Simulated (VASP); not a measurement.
```
In Se
1.0
     5.50038    0.00000    0.00000
     0.00000    5.50038    0.00000
     0.00000    0.00000    5.50038
In Se
4 4
Direct
  0.00000 0.00000 0.00000
  0.50000 0.50000 0.00000
  0.50000 0.00000 0.50000
  0.00000 0.50000 0.50000
  0.50000 0.00000 0.00000
  0.00000 0.50000 0.00000
  0.00000 0.00000 0.50000
  0.50000 0.50000 0.50000
```

Space group Fm-3m; a generated structure, not necessarily the stable one; changed on purpose from its base cell (volume × 0.840); computed pressure about 16 GPa in this cell.

These are results of VASP 6.6.1, Kohn-Sham DFT of a periodic cell, r2SCAN with D3(BJ), VASP PAW PBE potentials, recommended, not measurements.

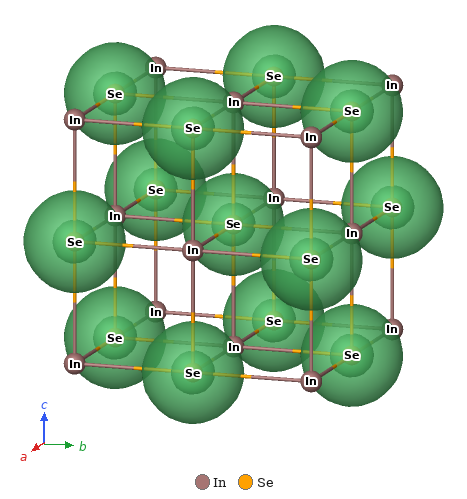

InSe. Isosurface of the electron localisation function at 0.75 (green), seen slightly off an axis. Core shells and regions of very low density are left out. Sticks mark near contacts.

Core electrons are frozen (PAW), and the valence fields are smoothed inside the atomic spheres.

Q: Identify the bonds, lone pairs and shells in this picture.

A: The surface consists of four regions wrapped around Se (the valence shell of each), counted in one cell of 8 atoms. Regions shared between cells count once. Along the contacts the grid gives the following. In–Se (2.75 Å): the ELF is about 0.45 at the midpoint and 0.25 at its lowest between the atoms.

The r2SCAN+D3(BJ) single point behind this (2 atoms in its input) took 4 min of wall time on one MPI rank of Intel Xeon Platinum 8488C (Sapphire Rapids). The command was `mpirun -np 1 vasp_std > vasp.out`. The host was shared with other jobs.
